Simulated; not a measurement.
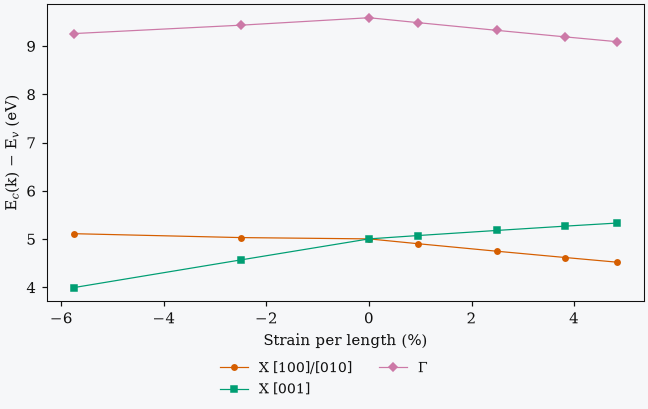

Lowest conduction level at each named k point, counted from the valence-band top at Γ.

System: zincblende BN, space group F-43m, 2 atoms in the primitive cell, relaxed with r2SCAN; unstrained, cubic a = 3.610 Å. The cell is strained along z with the other two lengths held; symmetry fixes the atoms. Points keep the names of the unstrained cell; those that the strain makes unlike carry their directions on the cubic axes x, y, z. Level of theory: r2SCAN, built-in PAW set, no spin polarisation, no spin-orbit coupling, 12×12×12 k mesh, 500 eV cutoff, fixed occupations.

**How does the strain split the X points of the conduction band?**

Unstrained, the X points are equivalent. At −5.75 % the lowest conduction level is 3.99 eV at X [001] and 5.11 eV at X [100]/[010] above the valence top, a splitting of 1.12 eV, or 194 meV for each 1 % of strain on average.

The values:
| strain | X [100]/[010] (eV) | X [001] (eV) | Γ (eV) |
| --- | --- | --- | --- |
| −5.75 % | 5.11 | 3.99 | 9.26 |
| −2.49 % | 5.03 | 4.57 | 9.43 |
| 0 % | 5.00 | 5.00 | 9.59 |
| +0.96 % | 4.90 | 5.07 | 9.49 |
| +2.5 % | 4.75 | 5.18 | 9.33 |
| +3.83 % | 4.62 | 5.27 | 9.19 |
| +4.83 % | 4.52 | 5.33 | 9.09 |

The strain splits the threefold valence top at Γ, and levels count from its highest part. The PAW data sets were made with another functional. LDA, GGA and most meta-GGA functionals understate gaps. The usual form of BN is layered hexagonal.

Time and hardware: 7 timed runs behind this (r2SCAN single point; inputs of 2 atoms) took 0.79 to 3.9 s of wall time each (median 1.7 s), on 4 threads of Intel Xeon at 2.5 GHz (Skylake/Cascade Lake), where recorded. Launch command of the longest: `dft run input.yaml --threads 4 --pin off --max-ram 4608MiB --backend cpu --events-out ev --progress --plain --runs-dir out`. Some hosts were shared with other jobs. The program was a development build.
